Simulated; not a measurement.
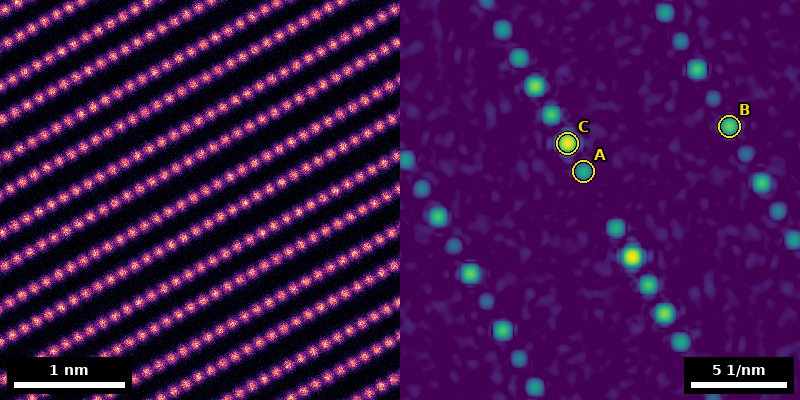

Dark-field STEM-like image of a crystal. Simulation: incoherent imaging, intensity Z^1.8 per atom, probe width 0.82 Å, thin sample. Shot noise was added.

The right panel is the modulus of the image's Fourier transform on a logarithmic scale.

### Which lattice spacings do the marked spots stand for, and what angle do A and B enclose?

A: 5.8 Å, B: 1.3 Å, C: 2.9 Å; A and B enclose about 90°.

The crystal is Zn (Fmmm, No. 69) along [010]; the spots are (0 0 -2), (200) and (0 0 -4). Atomic positions: the geometry relaxed with the program, DFT r2SCAN, scalar-relativistic, plane waves, PAW; the starting structure was generated, so it need not be a known form of this composition.

Timing: the r2SCAN cell relaxation behind this (2 atoms in its input) needed 36 min on one thread (processor not recorded). The program was a development build.
